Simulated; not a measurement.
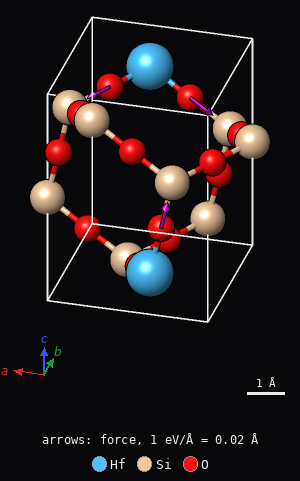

Starting geometry of crystalline HfSi3O8 (a generated structure, set up in P-4m2) (coarse preliminary run) with the computed forces as purple arrows. A ball-and-stick model of the cell of the calculation, seen from a free direction.

These are results of an electronic-structure code, DFT PBE, scalar-relativistic, plane waves, PAW, not measurements.

Input
```yaml
crystal:
  lattice:
    - [4.60085867, 0.0, 0.0]
    - [0.0, 4.60085867, 0.0]
    - [0.0, 0.0, 6.50659673]
  atoms:
    - { symbol: Hf, position: [0.5, 0.5, 0.0] }
    - { symbol: Si, position: [0.0, 0.0, 0.5] }
    - { symbol: Si, position: [0.5, 0.0, 0.25] }
    - { symbol: Si, position: [0.0, 0.5, 0.75] }
    - { symbol: O, position: [0.25, 0.0, 0.375] }
    - { symbol: O, position: [0.75, 0.5, 0.875] }
    - { symbol: O, position: [0.75, 0.0, 0.375] }
    - { symbol: O, position: [0.25, 0.5, 0.875] }
    - { symbol: O, position: [0.0, 0.75, 0.625] }
    - { symbol: O, position: [0.5, 0.25, 0.125] }
    - { symbol: O, position: [0.0, 0.25, 0.625] }
    - { symbol: O, position: [0.5, 0.75, 0.125] }
basis:
  ecutwfc: 420
kpoints:
  mp_grid: { grid: [4, 4, 4] }
hamiltonian:
  xc: pbe
scf:
  occupations: { method: gaussian, width: 0.1 }
  lower_state_search: "off"
output:
  forces: true
  stress: true
  eigenvalues: true
relax:
  adjacent_minimum: "off"
  f_tol: 0.04
  max_steps: 70
  cell: { stress_tol: 0.4 }
```

Command:
```bash
dft run input.yaml --threads 1 --pin off --max-ram 2560MiB --backend cpu --events-out ev --progress --plain --runs-dir out
```

Is this structure relaxed? If not, where do the atoms go?

It isn't relaxed: the largest force vector, on O atoms, is 41.21 eV/Å. The final displacements follow the starting forces only in part (cosine between the two patterns 0.65). After 10 accepted moves (13 points after the start) the energy has fallen by 4716 meV per atom. Largest force component: 34 eV/Å at the start, 0.0094 eV/Å at the end. The pressure goes from 227.52 to 0.11 GPa. The line search rejected the trial step at point 6 of the run, counted from 0. At 2 points the geometry stayed and the basis and grid were re-selected for the new cell (energy shift of 260 meV per atom at most each time). The largest moves relative to the cell, 0.27 Å, are those of O6, O8, O10 and O12. O10 goes along [0 −1 2]. By element the largest moves are O 0.27 Å, Si 0.23 Å. Hf stays in place. Cell: a = b 4.601 → 5.508 Å (+19.7 %), c 6.507 → 7.961 Å (+22.4 %). Volume +75.4 %. Among the contacts that change: Hf1–Si3 2.817 → 3.540 Å, Hf1–O10 1.409 → 1.925 Å, Si2–Si3 2.817 → 3.266 Å, Si2–O11 1.409 → 1.632 Å. Among the angles between lasting bonds that change: O6–Hf1–O8 109.5° → 99.3°, O5–Si2–O7 109.5° → 115.8°, O6–Hf1–O10 109.5° → 114.8°. The space group stays P-4m2 (No. 115).

Cost: the PBE cell relaxation behind this (12 atoms in its input) took 2.1 min of wall time on one thread of Intel Xeon 6975P-C (Granite Rapids), with a peak memory of 0.57 GiB. The host was shared with other jobs. The program was a development build.
